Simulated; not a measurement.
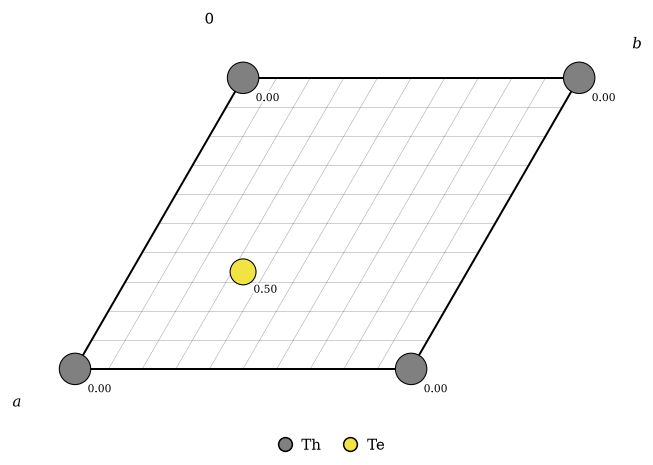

Plan of a unit cell projected along c (a down the page, b across); the numbers are heights as fractions of c, and atoms on the cell's edges are repeated. The grid marks tenths of a and b. Source: the end point of a relaxation with DFT PBEsol, scalar-relativistic, plane waves, PAW; the starting structure was generated, so it need not be a known form of this composition. All values are computed from the atomic coordinates in the standard setting (tolerance 0.002 Å).

a = 3.964 Å, b = 3.964 Å, c = 4.446 Å, α = 90.00°, β = 90.00°, γ = 120.00°.

### What does the cell contain?

1 Th, 1 Te: ThTe, Z = 1.

### Which space group?

P-6m2, No. 187, primitive hexagonal.

### Give the independent sites, coordinates to two places.

```
atom  site  symmetry     x     y     z
  Th    1a      -6m2  0.00  0.00  0.00
  Te    1f      -6m2  0.67  0.33  0.50
```

The PBEsol elastic-constant run behind this (2 atoms in its input) took 48 s of wall time on 4 threads (processor not recorded). The program was a development build.
